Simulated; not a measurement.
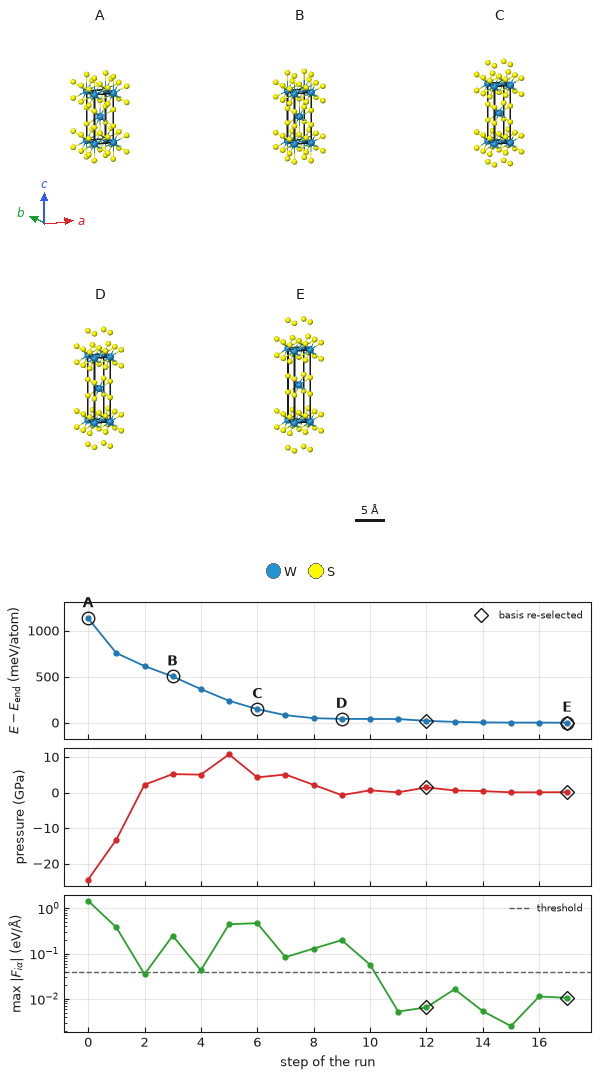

Frames of a relaxation of crystalline WS2 (built on the MoSi2 (C11b)_139 type) (coarse preliminary run), marked on the history of the run. The picture is a ball-and-stick view of the conventional cell (2 times the calculation's cell), seen slightly off an axis. Lengths and directions refer to the drawn axes.

Case: MoSi2 (C11b) type (I4/mmm, No. 139).

Computed with DFT PBE, scalar-relativistic, plane waves, PAW.

Input file:
```yaml
crystal:
  lattice:
    - [-1.7872288753, 1.7872288753, 4.3842958346]
    - [1.7872288753, -1.7872288753, 4.3842958346]
    - [1.7872288753, 1.7872288753, -4.3842958346]
  atoms:
    - { symbol: W, position: [0.0, 0.0, 0.0] }
    - { symbol: S, position: [0.665, 0.665, 0.0] }
    - { symbol: S, position: [0.335, 0.335, 0.0] }
basis:
  ecutwfc: 420
kpoints:
  mp_grid: { grid: [6, 6, 6] }
hamiltonian:
  xc: pbe
scf:
  occupations: { method: gaussian, width: 0.1 }
  lower_state_search: "off"
output:
  forces: true
  stress: true
  eigenvalues: true
relax:
  adjacent_minimum: "off"
  f_tol: 0.04
  max_steps: 70
  cell: { stress_tol: 0.4 }
```

Command:
```bash
dft run input.yaml --threads 1 --pin off --max-ram 2560MiB --backend cpu --events-out ev --progress --plain --runs-dir out
```

Question: Describe the path.

Answer: The largest moves relative to the cell, 0.66 Å, are those of S2 and S3. S3 goes along +c. W stays in place. The volume changes by +0.1 %, with a = b 3.574 → 2.960 Å (−17.2 %), c 8.769 → 12.797 Å (+45.9 %). Some distances before and after: W1–S2 2.937 → 4.942 Å, S2–S3 2.934 → 4.066 Å, W1–W1 3.574 → 2.960 Å, W1–S2 (another image) 2.912 → 2.550 Å. Bonds break: W1–S2 (2.94 → 4.94 Å), W1–S3 (2.94 → 4.94 Å). Among the angles between lasting bonds that change: W1–S3–W1 120.4° → 110.3°, W1–S3–W1 75.7° → 71.0°. The space group stays I4/mmm (No. 139). Over 15 accepted moves (17 points after the start) the energy falls by 1134 meV per atom. The largest force component goes from 1.5 to 0.011 eV/Å. Pressure: −24.46 GPa at the start and 0.13 GPa at the end. The SCF was repeated twice at an unchanged geometry on a basis and grid sized afresh for the cell, which shifted the energy by 19.8 meV per atom at most. From step 0 to 3: S atoms move most (0.19 Å), volume −20.7 %, energy −632 meV per atom. From step 3 to 6: S atoms move most (0.05 Å), volume +3.2 %, energy −355 meV per atom. From step 6 to 9: S atoms move most (0.17 Å), volume +11.3 %, energy −106 meV per atom. From step 9 to 17: S atoms move most (0.14 Å), volume +9.9 %, energy −41.4 meV per atom.

The PBE cell relaxation behind this (3 atoms in its input) took 48 s of wall time on one thread of Intel Xeon Platinum 8259CL (Skylake/Cascade Lake), with a peak memory of 0.39 GiB. The host was shared, so the time is rough. The program was a development build.
